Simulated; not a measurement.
System AlGaAs2 (space group P4/mmm, No. 123); source of the atomic positions: the geometry relaxed with DFT, PBE, plane waves, PAW; the starting structure was generated, so it need not be a known form of this composition.

```
Al As Ga
1.0
     3.77918    0.00000    0.00000
     0.00000    3.77918    0.00000
     0.00000    0.00000    5.34463
Al As Ga
1 2 1
Direct
  0.00000 0.00000 0.00000
  0.00000 0.00000 0.50000
  0.50000 0.50000 0.00000
  0.50000 0.50000 0.50000
```

Describe how the polyhedra about Al and Ga are linked (bonds: Al–As below 3 Å and As–Ga below 3 Å).

Al: AlAs6 octahedron, sharing corners with six neighbours and edges with twelve neighbours; Ga: GaAs6 octahedron, sharing edges with twelve neighbours and corners with six neighbours.

They form a three-dimensional framework of corner- and edge-sharing octahedra.

Centre to centre across a shared corner: 5.34 Å; across a shared edge: 3.78 Å.

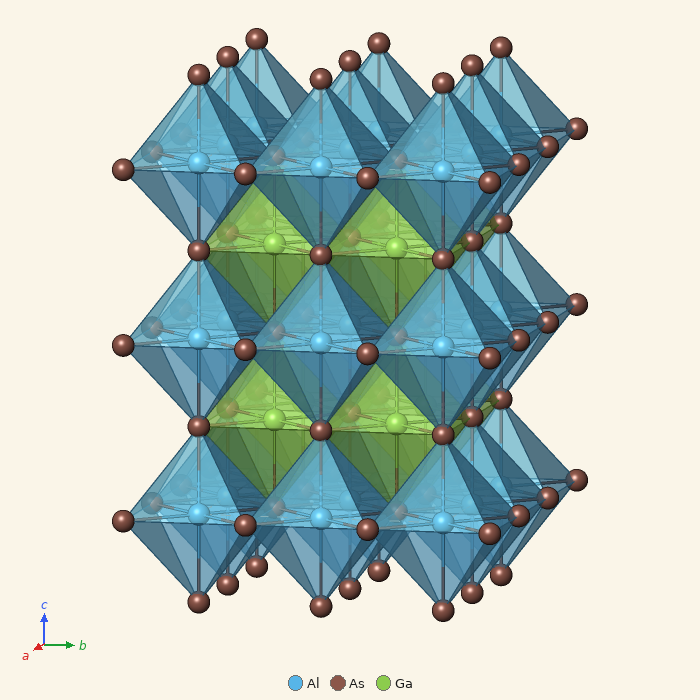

Polyhedra are drawn about Al and Ga (bonds: Al–As below 3 Å and As–Ga below 3 Å); other atoms are plain spheres.

Time and hardware: the PBE relaxation behind this (4 atoms in its input) needed 12 s of wall time on 2 threads of Arm Neoverse V1. Command: `dft run input.yaml --threads 2 --pin off --max-ram 2211MiB --backend cpu --events-out ev --progress --plain --runs-dir out`. The host was shared with other jobs. The program was a development build.
